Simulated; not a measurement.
AlP (F-43m, No. 216): coordinates from a relaxation with DFT r2SCAN+D3(BJ), scalar-relativistic, plane waves, PAW; the starting structure was generated, so it need not be a known form of this composition.

```xyz
8
Lattice="5.4570 0.0000 0.0000 0.0000 5.4570 0.0000 0.0000 0.0000 5.4570" Properties=species:S:1:pos:R:3 pbc="T T T"
Al    0.0000    0.0000    0.0000
P     1.3642    1.3642    4.0927
Al    0.0000    2.7285    2.7285
P     1.3642    4.0927    1.3642
Al    2.7285    0.0000    2.7285
P     4.0927    1.3642    1.3642
Al    2.7285    2.7285    0.0000
P     4.0927    4.0927    4.0927
```

### What will a HAADF-like image along [211] show? Simulated incoherent Z contrast: every atom adds Z^1.6 spread by a probe of 0.52 Å full width; channelling and multiple scattering are left out. The probe carries 15 % of its weight in a tail 2.5 times as wide. Shot noise was added.

The columns repeat on a rectangular net of 1.93 × 3.15 Å (plane group pm). The brightest columns hold 1 P per repeat; in falling brightness follow 1 Al (about 80 %). Brightness is counted from the darkest point of the image. The closest visible columns (Al and P) are 0.79 Å apart in projection. Along the beam the structure repeats every 6.68 Å (by the cell; the image doesn't show it).

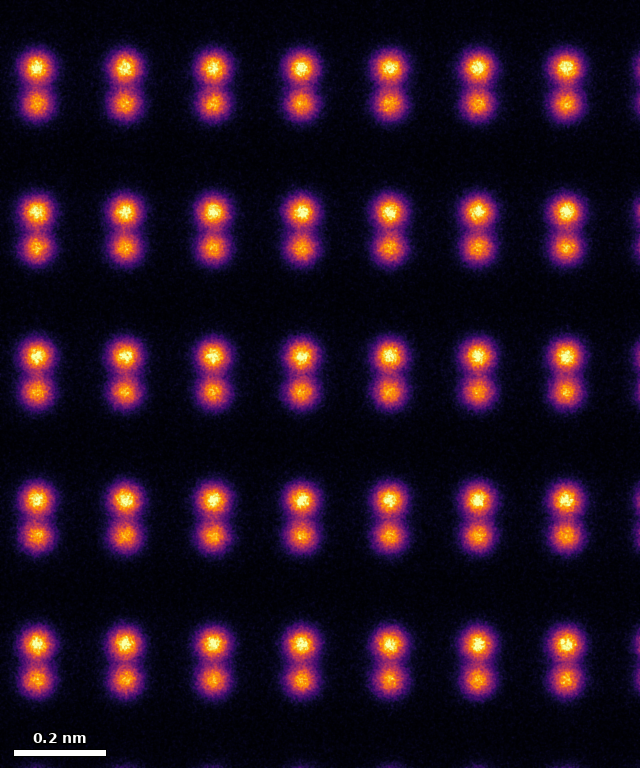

The simulated image.

Cost: the r2SCAN+D3(BJ) elastic-constant run behind this (2 atoms in its input) took 2.4 min on one thread of Arm Neoverse N1, with a peak memory of 0.56 GiB. Launch command: `dft run input.yaml --threads 1 --pin off --max-ram 2560MiB --backend cpu --events-out ev --progress --plain --runs-dir out`. The host was shared, so the time is rough. The program was a development build.
